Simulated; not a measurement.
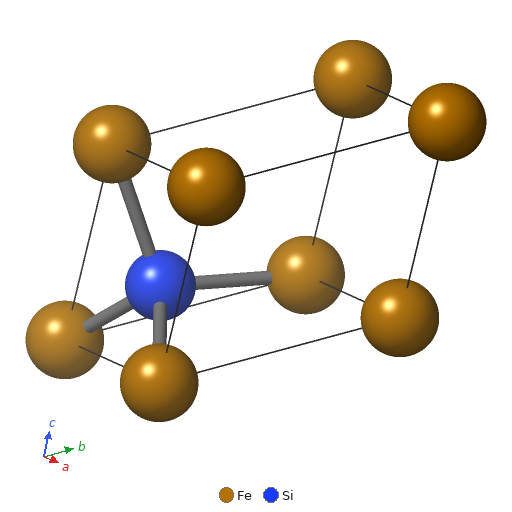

System: FeSi, space group F-43m (No. 216) (cell built by us, not taken from a database). The picture shows the cell.

Structure:
```xyz
2
Lattice="0.0000 2.5877 2.5877 2.5877 0.0000 2.5877 2.5877 2.5877 0.0000" Properties=species:S:1:pos:R:3 pbc="T T T"
Fe    0.0000    0.0000    0.0000
Si    1.2938    1.2938    1.2938
```

Computed with an electronic-structure code: several magnetic starts of one crystal ranked at fixed atoms, signs over the magnetic atoms (u up, d down); plane-wave DFT of a periodic cell. Level: r2SCAN.

- cell charge: 0 e
- exact exchange fraction: 0
- potentials: PAW default
- wave cutoff: 500 eV
- k mesh: 14x14x14
- occupation rule: Gaussian
- occupation width: 0.1 eV

Predict the energy above the lowest of each magnetic start. The cases: non-magnetic; ferromagnetic.

Among these starts the lowest is ferromagnetic; non-magnetic is 163 meV/atom higher.

| magnetic start | energy above the lowest (meV/atom) | largest site moment (μB) | final order |
| --- | --- | --- | --- |
| non-magnetic | 163 | 0.000 | non-magnetic |
| ferromagnetic | 0 | 2.158 | ferromagnetic |

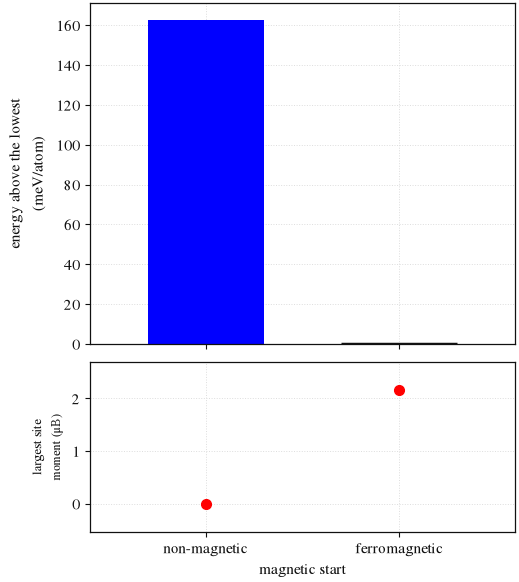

Caveats: not tested for a lower state; the state may not be the lowest.

Cost: of two timed runs behind this (r2SCAN single point; inputs of 2 atoms), the shorter took 22 s of wall time and the longer 99 s, on one thread of Intel Xeon at 2.5 GHz (Skylake/Cascade Lake). Launch command: `dft run input.yaml --threads 1 --pin off --max-ram 2560MiB --backend cpu --events-out ev --progress --plain --runs-dir out`. The hosts were shared, and the program was a development build.
